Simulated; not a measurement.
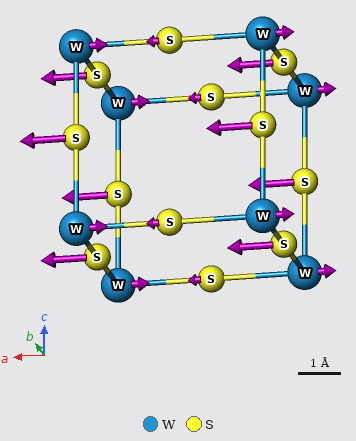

One vibrational mode of a crystal of WS3 (a generated structure) at the zone centre. The purple arrows give the relative displacements of the atoms. The picture is a ball-and-stick view of the cell of the calculation, seen from a free direction.

Theory: DFT LDA, scalar-relativistic, plane waves, PAW. (plane-wave cutoff 420 eV; k-point mesh 10 × 10 × 10; occupations fermi dirac; smearing width 0.15 eV; no spin polarisation)

The frequencies depend somewhat on the k-mesh and the smearing.

Question: Describe the mode and give its frequency.

Answer: This is the T₁u mode (triply degenerate; one member of the set is drawn) at 2.83 THz, the lowest optical level, infrared-active by symmetry. All motion is along a; it mainly bends the S–W bonds; the kinetic energy is shared as S 70 %, W 30 %. In this calculation the crystal has no gap, so free carriers would screen its infrared response.

Cost: the LDA phonon run behind this took 80 s of wall time on 2 threads of Intel Xeon Platinum 8259CL (Skylake/Cascade Lake), with a peak memory of 1.7 GiB. The host was shared, and the program was a development build.
